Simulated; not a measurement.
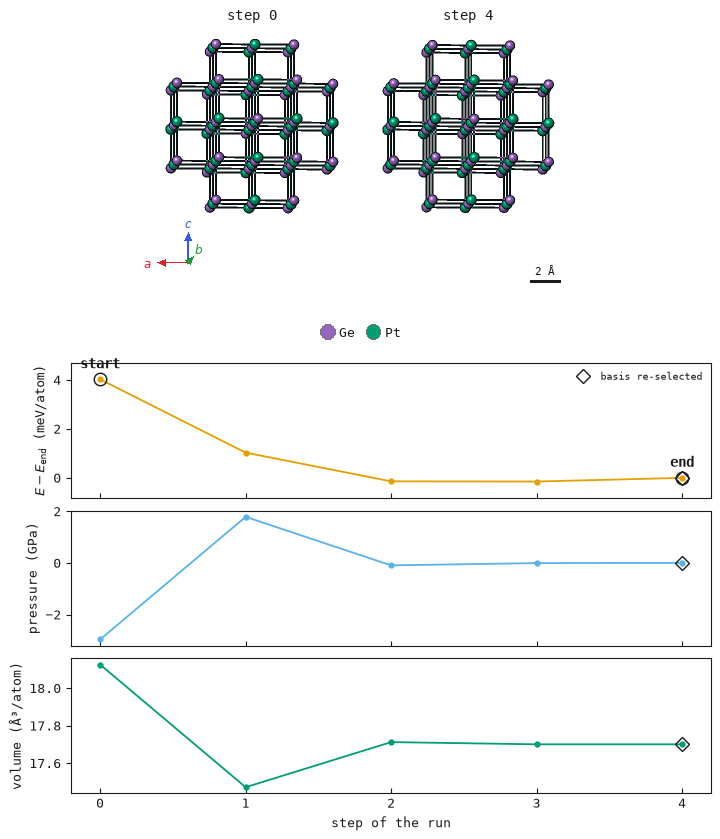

First and last geometry of a relaxation of a crystal of GePt (a generated structure, set up in Fm-3m), with the history of the run. The picture is a ball-and-stick view of the conventional cell (4 times the calculation's cell), seen from a free direction. Lengths and directions refer to the drawn axes.

All numbers below come from DFT PBE, scalar-relativistic, plane waves, PAW.

Input file:
```yaml
crystal:
  lattice:
    - [0.0, 2.6268401, 2.6268401]
    - [2.6268401, 0.0, 2.6268401]
    - [2.6268401, 2.6268401, 0.0]
  atoms:
    - { symbol: Ge, position: [0.5, 0.5, 0.5] }
    - { symbol: Pt, position: [0.0, 0.0, 0.0] }
basis:
  ecutwfc: 420
kpoints:
  mp_grid: { grid: [18, 18, 18] }
hamiltonian:
  xc: pbe
scf:
  occupations: { method: gaussian, width: 0.1 }
output:
  forces: true
  stress: true
  eigenvalues: true
  write_density: true
  write_potential: true
  elf: true
  volumetric_format: npy
relax:
  adjacent_minimum: "off"
  f_tol: 0.01
  max_steps: 80
  cell: { stress_tol: 0.05 }
```

Run as
```bash
dft run input.yaml --threads 1 --pin off --max-ram 2560MiB --backend cpu --events-out ev --progress --plain --runs-dir out
```

Q: Read the history and describe the run.

A: It converged. Over 3 accepted moves (4 points after the start) the energy falls by 4.0 meV per atom. All forces vanish by symmetry, so only the cell relaxes. The pressure goes from −2.96 to 0.00 GPa. The SCF was repeated once at an unchanged geometry on a basis and grid sized afresh for the cell, which shifted the energy by 0.1 meV per atom at most. The atoms keep their places relative to the cell (all moves are under 0.005 Å). The drawn cell changes as follows: a = b = c 5.254 → 5.212 Å (−0.8 %); the volume changes by −2.3 %. Near-neighbour distances that change, for instance: Ge1–Pt2 2.627 → 2.606 Å. The space group stays Fm-3m (No. 225).

Timing: the PBE cell relaxation behind this (2 atoms in its input) took 86 s of wall time on one thread of Intel Xeon at 2.5 GHz (Skylake/Cascade Lake), with a peak memory of 0.46 GiB. The host was shared, so the time is rough. The program was a development build.
